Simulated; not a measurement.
In3Sb2As

Input file:

```
crystal:
  lattice:
    - [4.3930454331, 0.0, 0.0]
    - [-2.1965227165, 3.804488945, 0.0]
    - [0.0, 0.0, 10.6094841871]
  atoms:
    - { symbol: In, position: [0.6666666667, 0.3333333333, 0.4149748117] }
    - { symbol: In, position: [0.6666666667, 0.3333333333, 0.0944101082] }
    - { symbol: In, position: [0.0, 0.0, 0.9267771288] }
    - { symbol: Sb, position: [0.3333333333, 0.6666666667, 0.7170451451] }
    - { symbol: Sb, position: [0.3333333333, 0.6666666667, 0.2478664447] }
    - { symbol: As, position: [0.0, 0.0, 0.5989263514] }
basis:
  ecutwfc: 420
kpoints:
  mp_grid: { grid: [12, 12, 4] }
hamiltonian:
  xc: pbe
scf:
  occupations: { method: gaussian, width: 0.1 }
output:
  forces: true
  stress: true
  eigenvalues: true
  write_density: true
  write_potential: true
  elf: true
  volumetric_format: npy
relax:
  adjacent_minimum: "off"
  f_tol: 0.01
  max_steps: 80
  cell: { stress_tol: 0.05 }
```

Run with:

```sh
dft run input.yaml --threads 1 --pin off --max-ram 2560MiB --backend cpu --events-out ev --progress --plain --runs-dir out
```

Below, planes, directions and counts refer to the conventional cell (a = 4.19 Å, b = 4.19 Å, c = 11.38 Å, α = 90.00°, β = 90.00°, γ = 120.00°).

The fields are those of the relaxed geometry.

Space group P3m1; a cell that goes back to a database of computed crystals (as listed there, or changed since), not necessarily the ambient phase; a generated structure, not necessarily the stable one.

The calculation used an electronic-structure code, DFT PBE, scalar-relativistic, plane waves, PAW.

> What can the converged valence pseudo-density and electron localisation function tell about the bonding?

Sb–As (2.86 Å): the density is about 0.32 e/Å³ at the midpoint; the ELF is about 0.60 at the midpoint.
In–Sb (3.00 Å): ρ is about 0.26 e/Å³ halfway; the ELF is about 0.50 at the midpoint.
In–As (3.06 Å): ρ at the midpoint is about 0.19 e/Å³; the ELF is about 0.35 at the midpoint and 0.25 at its lowest between the atoms.
In–In (3.21 Å): ρ is about 0.16 e/Å³ halfway; the ELF is about 0.35 at the midpoint: no shared electron pair shows on this line.

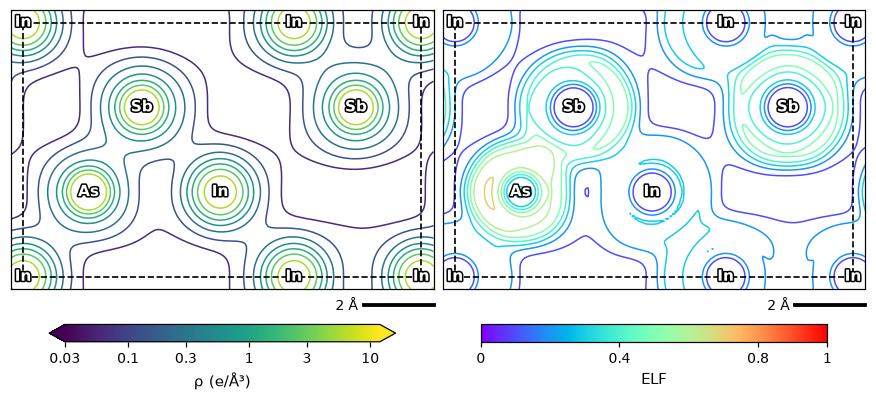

Computed valence pseudo-density and electron localisation function on the (110) plane of the conventional cell, in this order. 

In a PAW calculation such maps are meaningful between the atoms, not at the nuclei.

The PBE cell relaxation behind this (6 atoms in its input) took 14 min of wall time on one thread of Arm Neoverse V1, with a peak memory of 0.75 GiB. The host was shared, so the time is rough. The program was a development build.
